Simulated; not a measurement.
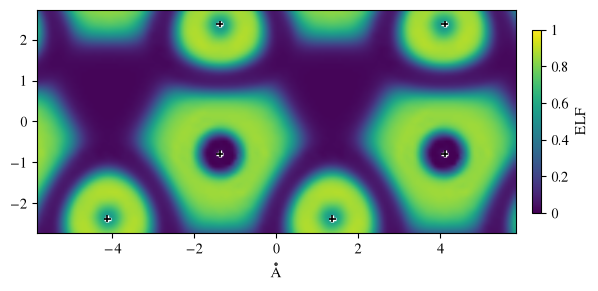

The electron localisation function on a plane through atoms (crosses mark nuclei in the plane).

These are results of DFT PBE, scalar-relativistic, plane waves, PAW, not measurements.

Candidates:
A. RhPb₂, a = 6.87 Å, b = 6.87 Å, c = 5.98 Å, α = 90.00°, β = 90.00°, γ = 90.00°. Space group I4/mcm; a generated structure, not necessarily the stable one; changed on purpose from its base cell (volume × 1.03, shape and atoms relaxed); computed pressure about −2 GPa in this cell; computed without spin polarisation.
B. K₃P, a = 5.50 Å, b = 5.50 Å, c = 9.70 Å, α = 90.00°, β = 90.00°, γ = 120.00°. Space group P6₃/mmc; a cell that goes back to a database of computed crystals (as listed there, or changed since), not necessarily the ambient phase; a generated structure, not necessarily the stable one; changed on purpose from its base cell (volume × 0.88, shape and atoms relaxed); computed pressure about 2 GPa in this cell.
C. BeS, a = 4.88 Å, b = 4.88 Å, c = 4.88 Å, α = 90.00°, β = 90.00°, γ = 90.00°. Space group F-43m; a generated structure, not necessarily the stable one.

Which system is this?

Answer. Candidate B: K₃P on the (001) plane of the conventional cell, which holds K and P. K–P (3.17 Å): the ELF peaks at about 0.85 in the valence shell of P, 1.0 Å from its nucleus, and drops to about 0.05 between the two atoms; no localised pair shows between them.

Wall-clock times: PBE fixed-volume relaxation (2 runs, 6 to 8 atoms), 37 to 38 s each; PBE single point (2 atoms), 45 s. They ran on one thread of various AMD EPYC and Intel Xeon processors. Launch command: `dft run input.yaml --threads 1 --pin off --max-ram 2560MiB --backend cpu --events-out ev --progress --plain --runs-dir out`. The times give a sense of scale, and aren't a controlled comparison. The hosts were shared, so the times are rough. The program was a development build.
